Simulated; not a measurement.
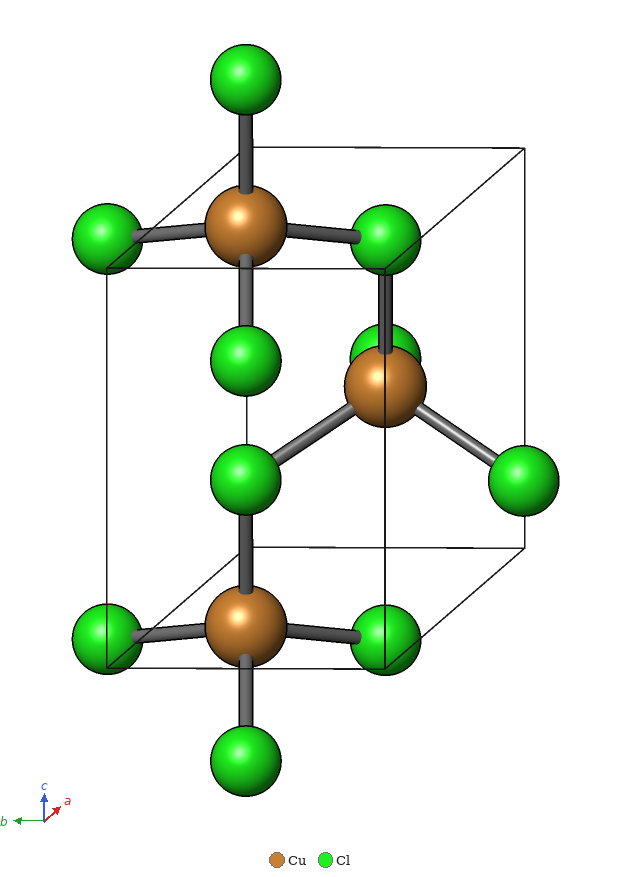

Ball-and-stick representation of a periodic structure, projected from a general direction. Lines trace the edges of the unit cell. Some atoms of the next cells are drawn as well.

CuCl, a = 3.74 Å, b = 3.76 Å, c = 6.27 Å, α = 90.00°, β = 90.00°, γ = 119.88°.

Run with an electronic-structure code, DFT, r2SCAN, plane waves, PAW and these settings: plane-wave cutoff 500 eV, Brillouin-zone sampling on a 12×12×4 mesh, no spin polarisation.

> How large a gap does the method give, if there is one?

A semiconductor at this level, with a gap of 1.02 eV, direct.

> How far is the cell from zero pressure?

The computed pressure is 0.3 GPa (compressed: it would expand).

The model was built from a structure type filled with these elements by a generator (whether the compound takes this form wasn't checked). The cell was then strained or its atoms displaced on purpose. The program was used for an electronic-structure calculation on it.

Timing: the r2SCAN single point behind this (4 atoms in its input) took 27 s (wall time) on 4 threads of Intel Xeon at 2.5 GHz (Skylake/Cascade Lake), with a peak memory of 0.72 GiB. The host was shared, so the time is rough. The program was a development build.
